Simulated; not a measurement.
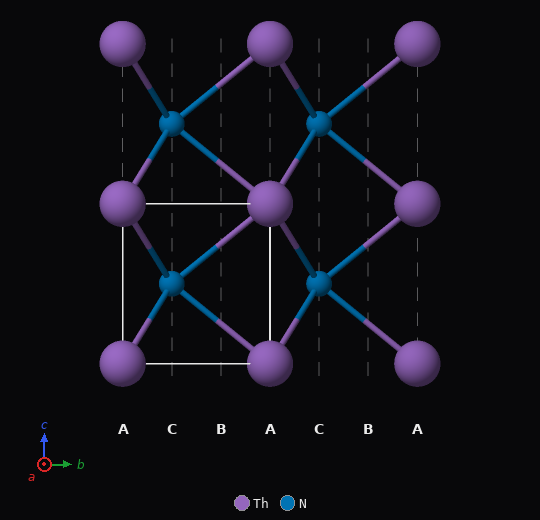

The picture looks along a close-packed row of the hexagonal mesh; c points upwards. The dashed lines mark the three columns A (0, 0), B (1/3, 2/3) and C (2/3, 1/3). The sequence starts with the first layer at or above the cell's origin.

ThN: the end point of a relaxation at fixed volume with the program, DFT PBEsol, scalar-relativistic, plane waves, PAW; the starting structure was generated, so it need not be a known form of this composition.

**Give the sequence of layers in one repeat, with element and column.**

Th(A) – N(C) (two layers in 3.22 Å).

Heights of the layers:

```csv
layer,atoms (column),height (Å),to next (Å)
1,Th(A),0.00,1.61
2,N(C),1.61,1.61
```

The PBEsol fixed-volume relaxation behind this (2 atoms in its input) took 14 s on 4 threads (processor not recorded). The program was a development build.
